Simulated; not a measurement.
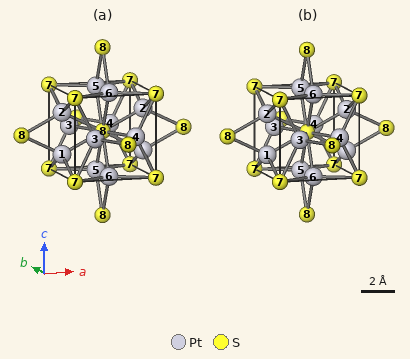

The structure of crystalline Pt3S (built on the A15_223 type) (coarse preliminary run) before (left) and after (right) a relaxation, at one scale.

A ball-and-stick model of the cell of the calculation, seen slightly off an axis.

Case: A15 type (Pm-3n, No. 223).

Theory: DFT PBE, scalar-relativistic, plane waves, PAW.

The input:
```yaml
crystal:
  lattice:
    - [5.170086905, 0.0, 0.0]
    - [0.0, 5.170086905, 0.0]
    - [0.0, 0.0, 5.170086905]
  atoms:
    - { symbol: Pt, position: [0.0, 0.5, 0.25] }
    - { symbol: Pt, position: [0.0, 0.5, 0.75] }
    - { symbol: Pt, position: [0.25, 0.0, 0.5] }
    - { symbol: Pt, position: [0.75, 0.0, 0.5] }
    - { symbol: Pt, position: [0.5, 0.75, 0.0] }
    - { symbol: Pt, position: [0.5, 0.25, 0.0] }
    - { symbol: S, position: [0.0, 0.0, 0.0] }
    - { symbol: S, position: [0.5, 0.5, 0.5] }
basis:
  ecutwfc: 420
kpoints:
  mp_grid: { grid: [4, 4, 4] }
hamiltonian:
  xc: pbe
scf:
  occupations: { method: gaussian, width: 0.1 }
  lower_state_search: "off"
output:
  forces: true
  stress: true
  eigenvalues: true
relax:
  adjacent_minimum: "off"
  f_tol: 0.04
  max_steps: 70
  cell: { stress_tol: 0.4 }
```

Run as
```bash
dft run input.yaml --threads 1 --pin off --max-ram 2560MiB --backend cpu --events-out ev --progress --plain --runs-dir out
```

Q: Describe what moved and what it gained.

A: After 2 accepted moves (4 points after the start) the energy has fallen by 28.1 meV per atom. All forces vanish by symmetry, so only the cell relaxes. Pressure: −8.68 GPa at the start and −0.02 GPa at the end. The line search rejected the trial step at point 1 of the run, counted from 0. The SCF was repeated once at an unchanged geometry on a basis and grid sized afresh for the cell, which shifted the energy by 0.4 meV per atom at most. No atom moves by more than 0.005 Å relative to the cell. The volume changes by −5.6 %, with a = b = c 5.170 → 5.071 Å (−1.9 %). Some distances before and after: Pt1–S7 2.890 → 2.835 Å, Pt1–Pt2 2.585 → 2.535 Å. The space group stays Pm-3n (No. 223). The run took 16 s on 1 thread of Intel(R) Xeon(R) 6975P-C (Granite Rapids), with other jobs on the host, peak memory 0.45 GiB.
